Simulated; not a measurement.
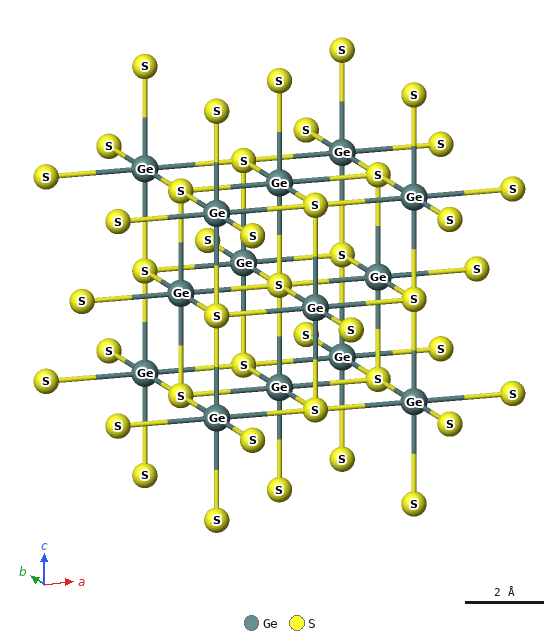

Reference structure: a crystal of GeS (a generated structure, set up in Fm-3m). Style: ball-and-stick. Shown: the conventional cell (4 times the calculation's cell), slightly off an axis. Lengths and directions refer to the drawn axes.

All numbers below come from an electronic-structure code, DFT, PBE, PAW with the program's default frozen-core files, scalar-relativistic. Settings: plane-wave cutoff 420 eV; k-point mesh 14 × 14 × 14; occupations fermi dirac; smearing width 0.05 eV; no spin polarisation.

Change: The cell is strained by +1.5 % along [1 1 1] and −0.8 % across it (volume 0.0 %), the atoms keeping their fractional coordinates. No relaxation follows.

Input file:
```yaml
crystal:
  lattice:
    - [0.0407704438, 2.7384148083, 2.7384148083]
    - [2.7384148083, 0.0407704438, 2.7384148083]
    - [2.7384148083, 2.7384148083, 0.0407704438]
  atoms:
    - { symbol: Ge, position: [0.0, 0.0, 0.0] }
    - { symbol: S, position: [0.5, 0.5, 0.5] }
kpoints:
  mp_grid: { grid: [14, 14, 14] }
scf:
  occupations: { method: fermi_dirac, width: 0.05 }
hamiltonian:
  xc: pbe
  pseudopotentials: { kind: paw }
output:
  forces: true
  stress: true
  eigenvalues: true
  efg: { contact_densities: true }
```

Q: What does the calculation give for the changed structure?

A: Energy change: +1.5 meV per atom. The pressure goes from 0.0 to 0.0 GPa. The principal stresses (compression positive) are −1.1 GPa along [1 1 1] and 0.5 GPa across it. All forces vanish by symmetry. The space group (tolerance 0.01 Å) goes from Fm-3m (No. 225) to R-3m (No. 166).

The changed structure in the same view:

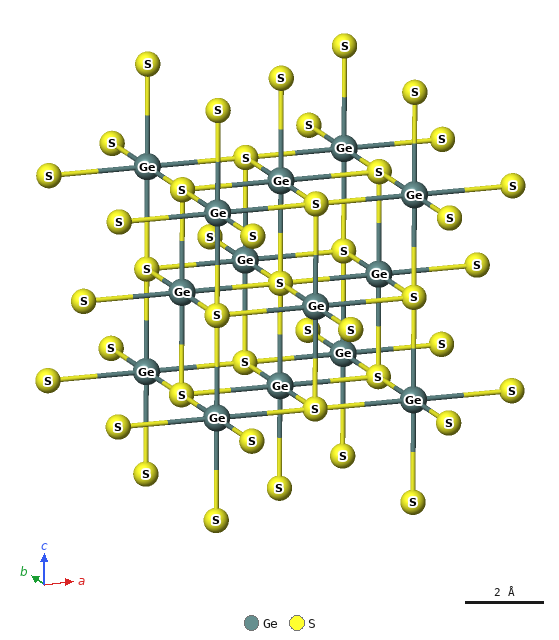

Time and hardware: of two timed runs behind this (inputs of 2 atoms), the shorter took 8.1 s of wall time and the longer 24 s, on one thread (processor not recorded). The program was a development build.
